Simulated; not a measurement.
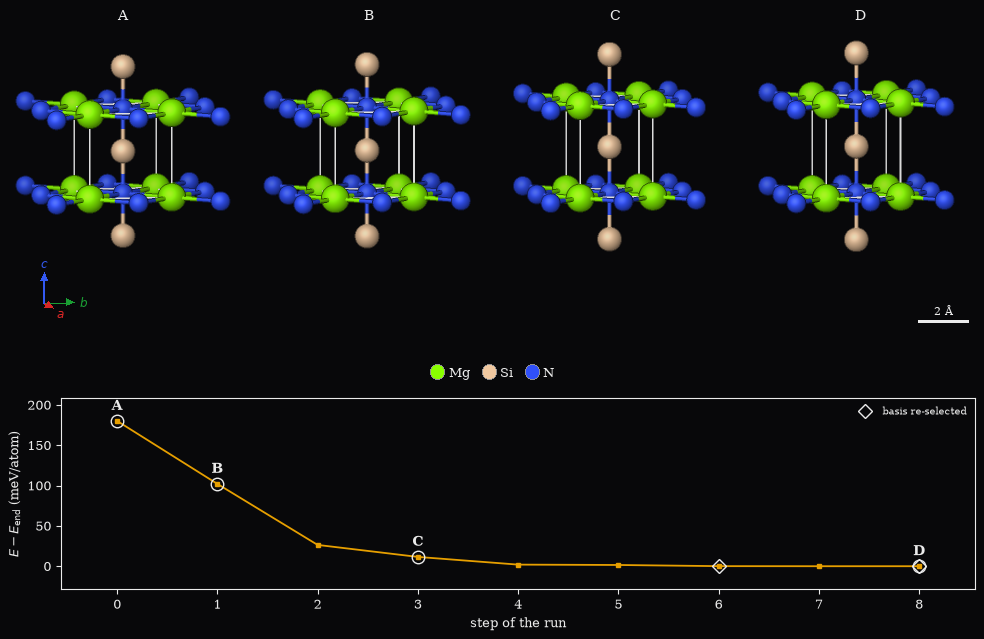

Frames of a relaxation of crystalline MgSiN (a generated structure, set up in P4/mmm), marked on the history of the run. A ball-and-stick model of the cell of the calculation, seen slightly off an axis.

Level of theory: DFT PBE, scalar-relativistic, plane waves, PAW.

Input
```yaml
crystal:
  lattice:
    - [3.38808266, 0.0, 0.0]
    - [0.0, 3.38808266, 0.0]
    - [0.0, 0.0, 3.45774549]
  atoms:
    - { symbol: Mg, position: [0.0, 0.0, 0.0] }
    - { symbol: Si, position: [0.5, 0.5, 0.5] }
    - { symbol: "N", position: [0.5, 0.5, 0.0] }
basis:
  ecutwfc: 420
kpoints:
  mp_grid: { grid: [14, 14, 14] }
hamiltonian:
  xc: pbe
scf:
  occupations: { method: gaussian, width: 0.1 }
output:
  forces: true
  stress: true
  eigenvalues: true
relax:
  adjacent_minimum: "off"
  f_tol: 0.01
  max_steps: 80
  cell: { stress_tol: 0.05 }
```

Launched with:
```bash
dft run input.yaml --threads 1 --pin off --max-ram 2560MiB --backend cpu --events-out ev --progress --plain --runs-dir out
```

Describe the path.

Answer. The atoms keep their places relative to the cell (all moves are under 0.005 Å). The volume changes by −9.4 %, with a = b 3.388 → 3.068 Å (−9.5 %), c 3.458 → 3.821 Å (+10.5 %). Among the contacts that change: Si2–Si2 3.388 → 3.068 Å, Mg1–N3 2.396 → 2.169 Å, Si2–N3 1.729 → 1.911 Å. The space group stays P4/mmm (No. 123). The energy falls by 180 meV per atom in 6 accepted moves (8 points after the start). All forces vanish by symmetry, so only the cell relaxes. Pressure: 0.88 GPa at the start and 0.01 GPa at the end. At 2 points the geometry stayed and the basis and grid were re-selected for the new cell (energy shift of 1.4 meV per atom at most each time). Energy changes below include the shifts from bases selected anew. From step 0 to 1: volume −6.2 %, energy −78.0 meV per atom. From step 1 to 3: volume −8.1 %, energy −90.5 meV per atom. From step 3 to 8: volume +5.0 %, energy −11.6 meV per atom.

A run of the PBE cell relaxation behind this (3 atoms in its input) took 39 s of wall time on one thread of Intel Xeon 6975P-C (Granite Rapids), with a peak memory of 0.46 GiB. The host was shared with other jobs. The program was a development build.
